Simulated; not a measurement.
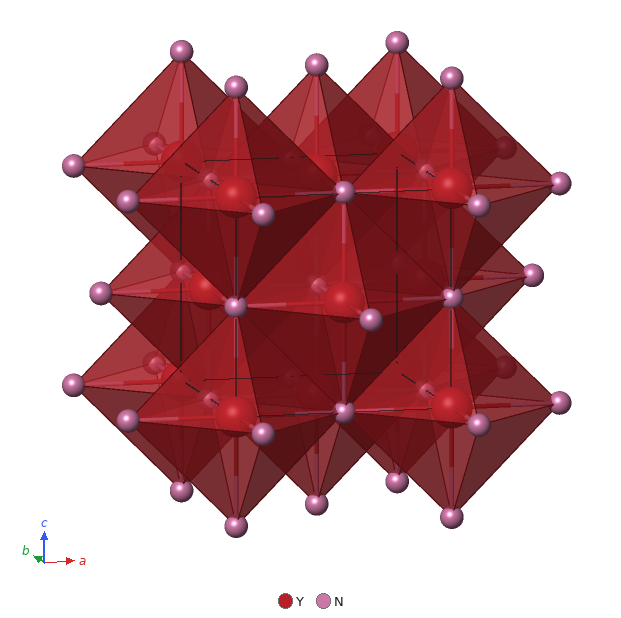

Shown here is a polyhedral view of the crystal, taken slightly off an axis. The conventional unit cell is outlined; an atom on or near a face, edge or corner is repeated at each equivalent position. A few atoms beyond the faces are included. Cell: a = 4.91 Å, b = 4.91 Å, c = 4.91 Å, α = 90.00°, β = 90.00°, γ = 90.00°.

Source of the structure: a structure based on an entry of the Crystallography Open Database. Earlier steps of the study may have refined or changed the cell and positions. The program was used for an electronic-structure calculation on it.

What is this?

It has the composition YN. The lattice is face-centred cubic and the space group Fm-3m (No. 225). In terms of structure types, this is rock salt (NaCl type). The cell has 8 atoms, namely 4 Y, 4 N. The polyhedra are YN6 octahedra; they share corners and edges. Y bonds to six N in an octahedral arrangement at about 2.5 Å. The coordination shell of N holds six Y in an octahedral arrangement at about 2.5 Å.

Level of theory and settings: DFT PBE, scalar-relativistic, plane waves, PAW, a kinetic-energy cutoff of 420 eV, k-points about 0.18 Å⁻¹ apart, Gaussian smearing of 0.01 eV, no spin polarisation.

What does the calculation say: metal or gapped?

A semiconductor at this level, with a gap of 0.21 eV, indirect.

State the Bader charges by element.

Y +1.89 e; N -1.89 e.

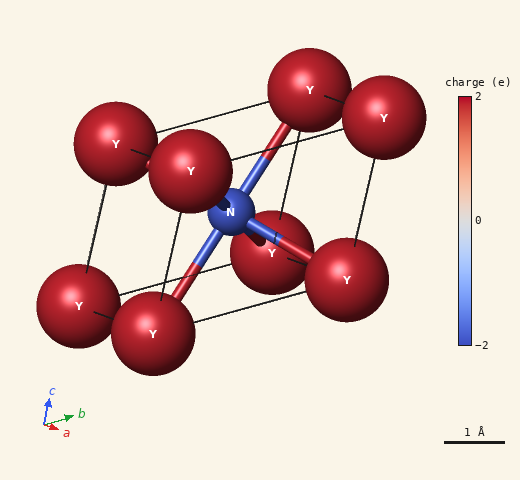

The atoms coloured by those charges. The run's cell of 2 atoms is drawn, so axes and origin can differ from the first picture.

Can this geometry be taken as optimised?

Yes. All forces vanish to within 0.01 eV/Å. The pressure is 0.0 GPa, close to zero.

Timing: the PBE single point behind this (2 atoms in its input) took 10 s of wall time on one thread of Arm Neoverse V2, with a peak memory of 0.36 GiB. Command: `dft run input.yaml --threads 1 --pin off --max-ram 2048MiB --backend cpu --events-out ev --progress --plain --runs-dir out`. The host was shared, so the time is rough. The program was a development build.
